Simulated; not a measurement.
Geometry relaxation, with input and output: Y (part 2 of 2)

Y (P6₃/mmc, 2 atoms in the cell); DFT PBEsol, scalar-relativistic, plane waves, PAW, no spin polarisation; cutoff 420 eV, 15×15×8 k-mesh, Gaussian smearing of 0.1 eV. The structure was built on a prototype by a generator; it need not be a known phase.

Geometry of the input (Å; fractional positions):
```
3.6008  0.0000  0.0000
-1.8004  3.1183  0.0000
0.0000  0.0000  5.8800
Y  0.0000  0.0000  0.0000
Y  0.3333  0.6667  0.5000
```

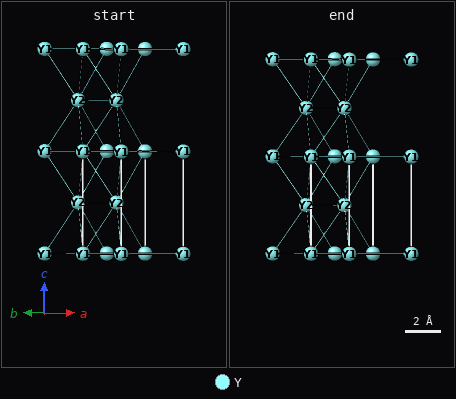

Figure 1. Before (left) and after (right) the relaxation, at one scale (ball-and-stick view of the cell of the calculation, repeated 1 × 2 × 2, seen at an oblique angle). After 3 geometry steps the energy has fallen by 43.4 meV per cell of the calculation. All forces vanish by symmetry, so only the cell relaxes. Pressure: −2.10 GPa at the start and 0.00 GPa at the end. The atoms keep their places relative to the cell (all moves are under 0.005 Å). The drawn cell changes as follows: a = b 3.601 → 3.599 Å (0.0 %), c 5.880 → 5.582 Å (−5.1 %); the volume changes by −5.2 %. Among the contacts that change: Y1–Y2 3.601 → 3.479 Å. The space group stays P6_3/mmc (No. 194). A last SCF at the same geometry on a re-selected plane-wave basis shifts the energy by +0.1 meV per cell of the calculation. (Atoms are counted from 1 in the order of the input.)

```
basis re-selected at this cell: Δ(F+E_penalty+E_count) = +7.327e-5 eV, ΔP = +0.000 GPa vs the last step (what re-selecting the basis moved, of the pressure what is left beyond the Pulay correction that the steps carried, after the strain that the cell walked since its last selection, with what the two solves' SCF thresholds leave and, on support functions, any second-order correction that the steps lacked; it is no measure of the basis error at this ecutwfc). This SCF's stress stands 2.93e-3 GPa from its target on what of the cell is left free (relax.cell.stress_tol is 5.00e-2 GPa) and its largest allowed force component is 4.16e-17 eV/Å (relax.f_tol is 5.00e-3 eV/Å): within both
SCF converged after 4 iterations
Free energy (F): -7590.154147 eV
Harris-Foulkes:  -7590.154147 eV  (|F-HF|=3.64e-12)
Internal energy: -7590.136782 eV  (E = F + TS)
E sigma→0 (E₀):  -7590.145465 eV
Entropy (-TS):   -0.017365 eV (-8.682 meV/atom)
Fermi energy:    9.759755 eV
--- Per-component energies (eV) ---
  E_band       = -231.322132
  E_kinetic    = 610.180618
  E_local      = -1196.561847  (includes V_loc(G=0)·N_el)
  E_nonlocal   = 103.747156
  E_hartree    = 378.310134
  E_xc         = -343.060828
  E_vxc        = -395.853781  (∫ρ·V_xc dr)
  E_paw        = -5546.986216  (= ΣΔE_a)
  E_vpaw       = -109.454503  (= ΣTr[D̂ρ^β])
  E_aug_tail   = 0.000005  (compensation charges beyond the density's cutoff)
  E_ewald      = -1596.063349
  E_core_change = 0.297546  (= ΣΔE_core)
  E_smearing   = -0.017365  (= −TS)
  E_closure    = -0.000000  (closes the sum)
  Σ components = -7590.154147   (vs F -7590.154147, Δ=0.00e0)
--- Forces (eV/Å), atoms counted from 1 ---
  atom   1  Y      0.00000000    -0.00000000     0.00000000
  atom   2  Y     -0.00000000     0.00000000     0.00000000
  max |Σ_I F_I| component: 9.25e-18 eV/Å
--- Stress (GPa, compression-positive) ---
        0.002421       0.000000       0.000000
        0.000000       0.002421       0.000000
        0.000000       0.000000       0.002930
  P = ⅓ Tr σ = 0.0026 GPa (0.026 kbar)
--- Band table (eV; the first three rows and the last of 135) ---
  k-point 0: bands = ["-32.6797", "-32.5837", "-13.0654", "-12.5008", "-12.5008", "-12.3896", "-12.3896", "-12.3414", "5.0358", "7.8499", "10.8913", "11.5275", "11.5275", "11.9518", "12.1948"]
  k-point 1: bands = ["-32.6761", "-32.5874", "-13.0395", "-12.4967", "-12.4967", "-12.3939", "-12.3939", "-12.3708", "5.1456", "7.7927", "10.7684", "11.4565", "11.4565", "11.8432", "12.0934"]
  k-point 2: bands = ["-32.6658", "-32.5979", "-12.9652", "-12.4847", "-12.4847", "-12.4539", "-12.4060", "-12.4060", "5.4634", "7.5728", "10.5680", "11.3572", "11.3572", "11.5483", "11.8602"]
  k-point 134: bands = ["-32.5844", "-32.5844", "-12.9174", "-12.9174", "-12.7406", "-12.7406", "-12.4608", "-12.4608", "9.3540", "9.3540", "9.3611", "9.3611", "10.2416", "10.2416", "12.6220"]
--- Relaxed structure (4 steps of the walk, 4 accepted, 1 SCFs on fresh bases) ---
  F+E_penalty+E_count = -7590.15414739 eV   max|allowed force component| = 4.163e-17 eV/Å   (the final SCF, on the basis selected at the relaxed cell)
  cell:  # Å, volume = 62.6138 Å³
    - [3.59906494277859, 0.0, 0.0]
    - [-1.799532471389295, 3.116881670316246, 0.0]
    - [0.0, 0.0, 5.581621345618415]
  atoms:
    - { symbol: Y, position: [3.238150502276384e-17, -2.3129646415289146e-17, 0.0] }
    - { symbol: Y, position: [0.3333333333333333, 0.6666666666666665, 0.5] }
```

**Trajectory as extended XYZ (Å, eV, eV/Å), 5 frames, from step=1 to step=5**
```
2
Lattice="3.6008 0.0000 0.0000 -1.8004 3.1183 0.0000 0.0000 0.0000 5.8800" Properties=species:S:1:pos:R:3:forces:R:3 step=1 energy=-7590.11086 pressure_GPa=-2.10
Y     0.0000    0.0000    0.0000    0.0000   0.0000   0.0000
Y     0.0000    2.0789    2.9400    0.0000   0.0000   0.0000
2
Lattice="3.5763 0.0000 0.0000 -1.7881 3.0971 0.0000 0.0000 0.0000 5.6459" Properties=species:S:1:pos:R:3:forces:R:3 step=2 energy=-7590.15179 pressure_GPa=0.04
Y     0.0000    0.0000    0.0000    0.0000   0.0000   0.0000
Y     0.0000    2.0648    2.8229    0.0000   0.0000   0.0000
2
Lattice="3.5950 0.0000 0.0000 -1.7975 3.1133 0.0000 0.0000 0.0000 5.5796" Properties=species:S:1:pos:R:3:forces:R:3 step=3 energy=-7590.15416 pressure_GPa=0.11
Y     0.0000    0.0000    0.0000    0.0000   0.0000   0.0000
Y     0.0000    2.0756    2.7898    0.0000   0.0000   0.0000
2
Lattice="3.5991 0.0000 0.0000 -1.7995 3.1169 0.0000 0.0000 0.0000 5.5816" Properties=species:S:1:pos:R:3:forces:R:3 step=4 energy=-7590.15422 pressure_GPa=0.00
Y     0.0000    0.0000    0.0000    0.0000   0.0000   0.0000
Y     0.0000    2.0779    2.7908    0.0000   0.0000   0.0000
2
Lattice="3.5991 0.0000 0.0000 -1.7995 3.1169 0.0000 0.0000 0.0000 5.5816" Properties=species:S:1:pos:R:3:forces:R:3 step=5 energy=-7590.15415 pressure_GPa=0.00
Y     0.0000    0.0000    0.0000    0.0000   0.0000   0.0000
Y     0.0000    2.0779    2.7908    0.0000   0.0000   0.0000
```

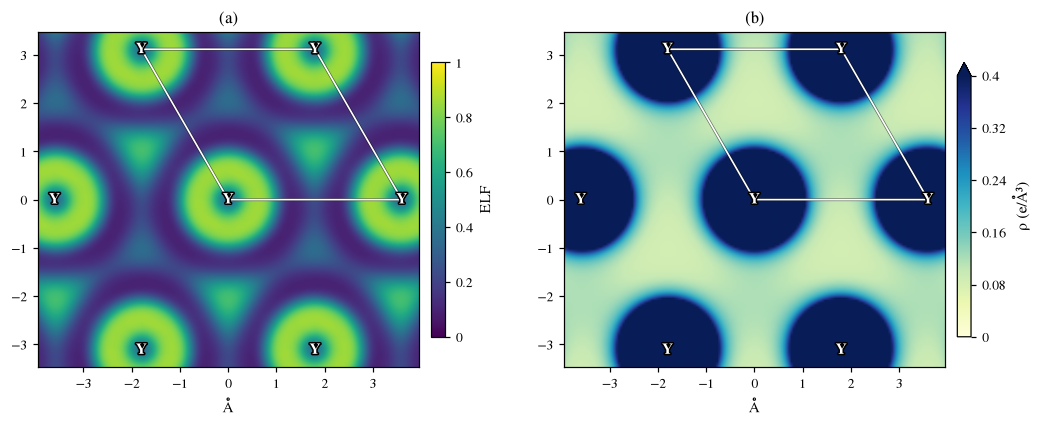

Figure 2. (a) electron localisation function; (b) valence charge density (pseudo) on the (001) plane of the conventional cell. Atoms in the plane: Y. Y–Y (3.60 Å): the density is about 0.1 e/Å³ at the midpoint; the ELF is about 0.25 at the midpoint; no shared electron pair. Away from the nuclei the density in this plane falls to 0.08 e/Å³ at its lowest. The strong features right at Y lie inside the PAW spheres (semicore, d or f shells) and say nothing about bonding. The plotted fields are those of the smooth pseudo-waves, so they aren't physical inside the PAW spheres.

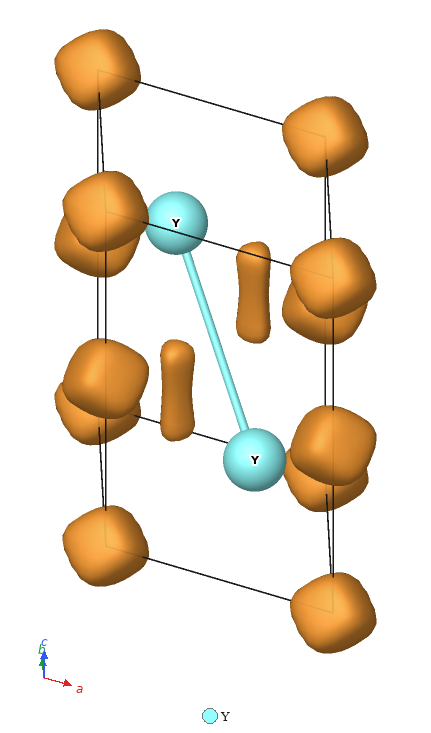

Figure 3. Isosurface of the ELF at 0.65 (orange), seen at an oblique angle. Only the valence region is drawn (cores and ρ < 0.01 e/Å³ removed). Sticks mark near contacts. The outline is the cell set on symmetry axes. Values along some short contacts: Y–Y (3.48 Å): the ELF is about 0.20 at the midpoint; no localised pair between them. Y–Y (3.60 Å): the ELF is about 0.25 at the midpoint; no shared electron pair.

**Results in brief**

| quantity | value |
| --- | --- |
| outcome | converged |
| space group (tolerance 0.01 Å) | P6₃/mmc (194) |
| electrons treated | 22 |
| free energy | −7590.1541 eV |
| Fermi energy | 9.760 eV |
| gap on the k-point mesh | none (metallic) |
| pressure | 0.00 GPa |
| final volume | 62.61 Å³ |
| largest force (length of the vector) at the end | under 0.001 eV/Å |
| final cell | a = 3.599 Å, b = 3.599 Å, c = 5.582 Å, α = 90.00°, β = 90.00°, γ = 120.00° |
| hardware | 1 thread of Arm Neoverse V2, 112 GiB of memory available, shared host |
| wall time | 30 s |
| peak memory | 0.41 GiB |
